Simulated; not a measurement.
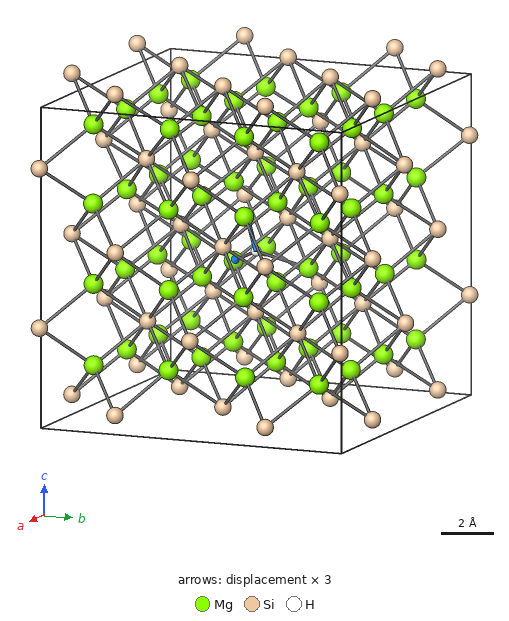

A relaxation of a defect cell of composition Mg64Si32H. The starting structure is drawn; blue arrows show the displacements, 3 times their true length.

Style: ball-and-stick. Shown: the cell of the calculation (origin shifted), slightly off an axis.

All numbers below come from DFT, PBEsol, PAW, plane waves. (plane-wave cutoff 420 eV; k-point mesh 1 × 1 × 1; mesh shifted by (0.25, 0.25, 0.25); collinear spin; atoms relaxed in a fixed cell; force threshold 0.03 eV/Å; at most 80 steps)

### Atoms of which element are displaced furthest, and by how much?

Hydrogen: up to 0.61 Å, against 0.13 Å for magnesium.

### Describe the change and its energy.

Over 6 geometry steps the energy falls by 0.514 eV per cell of the calculation. The largest force component goes from 0.5 to 0.017 eV/Å. The largest move is that of the H atom, 0.61 Å along [−1 −1 2]. Largest moves by element: H 0.61 Å, Mg 0.13 Å, Si 0.11 Å. The lattice vectors keep their values. Near-neighbour distances that change, for instance: H–Mg 2.397 → 2.192 Å, H–Mg 2.333 → 2.509 Å, Mg–Si 2.812 → 2.702 Å, Mg–Si 2.733 → 2.842 Å. Bond angles that change, for instance: Si–Mg–Si 108.7° → 113.9°, Si–Mg–Si 110.6° → 105.8°, Si–Mg–Si 109.5° → 113.9°. The program noted that the starting moments weren't kept. Cost: 11 s on 1 × NVIDIA GB200 with 8 threads of Arm Neoverse-V2, peak memory 2.3 GiB.
